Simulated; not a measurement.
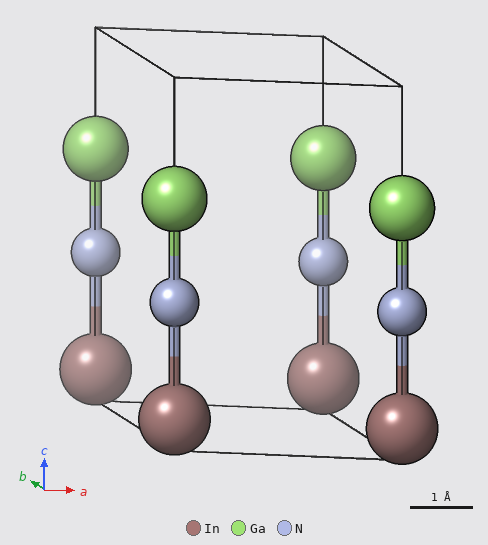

An orthographic ball-and-stick view of the structure, slightly off an axis. The simulation cell is drawn as a box. Finite groups of bonded atoms are drawn whole.

```xyz
3
Lattice="3.7372 0.0000 0.0000 -1.8686 3.2365 0.0000 0.0000 0.0000 6.2039" Properties=species:S:1:pos:R:3 pbc="T T T"
In    1.8686    3.2365    0.5229
Ga   -1.8686    3.2365    4.1843
N     3.7372    0.0000    2.4661
```

Level of theory: DFT PBE, scalar-relativistic, plane waves, PAW. Settings were an energy cutoff of 420 eV, k-points on a 12×12×8 grid, Gaussian smearing of 0.1 eV, no spin polarisation.

> What net charge does each kind of atom have (Bader)?

In +0.59 e; Ga +0.62 e; N -1.21 e.

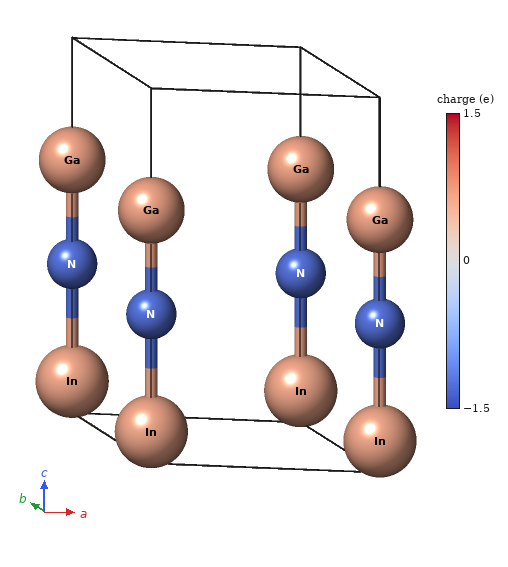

The atoms coloured by those charges.

It derives from a random cell made by a generator, so it need not be a real form of the compound. Earlier steps of the study, as a rule a relaxation of our own, may have changed the cell and positions, so they can lie some per cent off the listed ones. A calculation with the program used it as input.

Timing: the PBE single point behind this (3 atoms in its input) took 2.4 min (wall time) on one thread of Intel Xeon at 2.5 GHz (Skylake/Cascade Lake), with a peak memory of 0.49 GiB. Launch command: `dft run input.yaml --threads 1 --pin off --max-ram 2560MiB --backend cpu --events-out ev --progress --plain --runs-dir out`. The host was shared, and the program was a development build.
